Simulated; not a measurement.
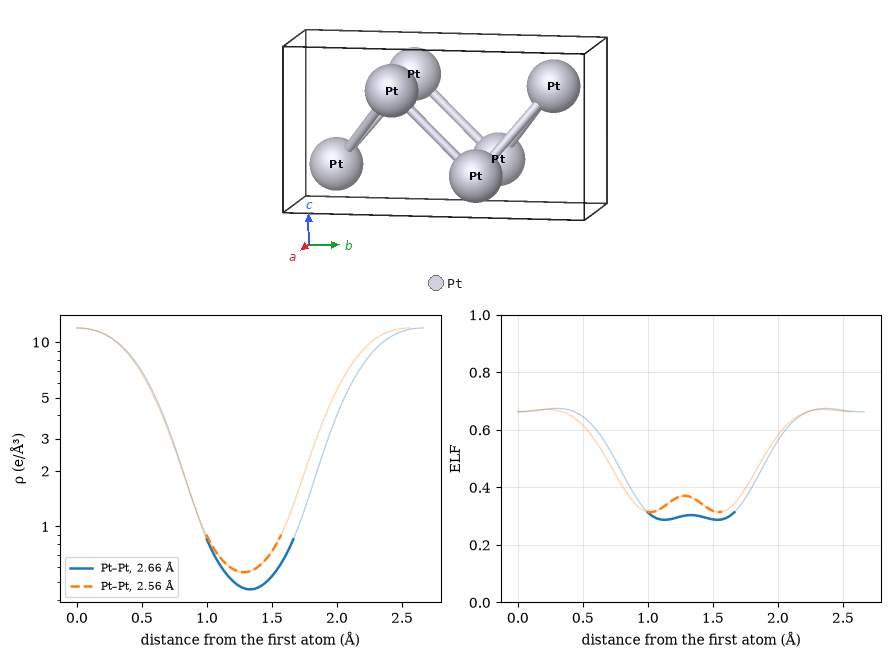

Figure 1: Pt. Valence pseudo-density and electron localisation function along straight lines between neighbouring atoms. Thin, pale parts lie inside the atomic spheres. The structure is drawn too.

Space group Cmcm (the run itself found C2/c); set up as Pt, beta-Sn type; a generated structure, not necessarily the stable one; changed on purpose from its base cell (volume × 0.96); computed pressure about 11 GPa in this cell; the program warned that a starting moment wasn't kept; spin-polarised, but the moments vanished.

These are results of DFT, r2SCAN, plane waves (500 eV) with PAW, scalar-relativistic, not measurements.

The density is the valence pseudo-density of a PAW calculation; it isn't the true density close to the nuclei.

What can be read from the curves?

Answer. Pt–Pt (2.66 Å): ρ at the midpoint is about 0.46 e/Å³; the ELF is about 0.30 at the midpoint; no localised pair shows between them.
Pt–Pt (2.56 Å): the density is about 0.56 e/Å³ at the midpoint; the ELF is about 0.35 at the midpoint.

Timing: a run of the r2SCAN equation of state behind this (2 atoms in its input) needed 1.7 min (wall time) on 2 threads of Arm Neoverse V1, with a peak memory of 0.92 GiB. The host was shared with other jobs. The program was a development build.
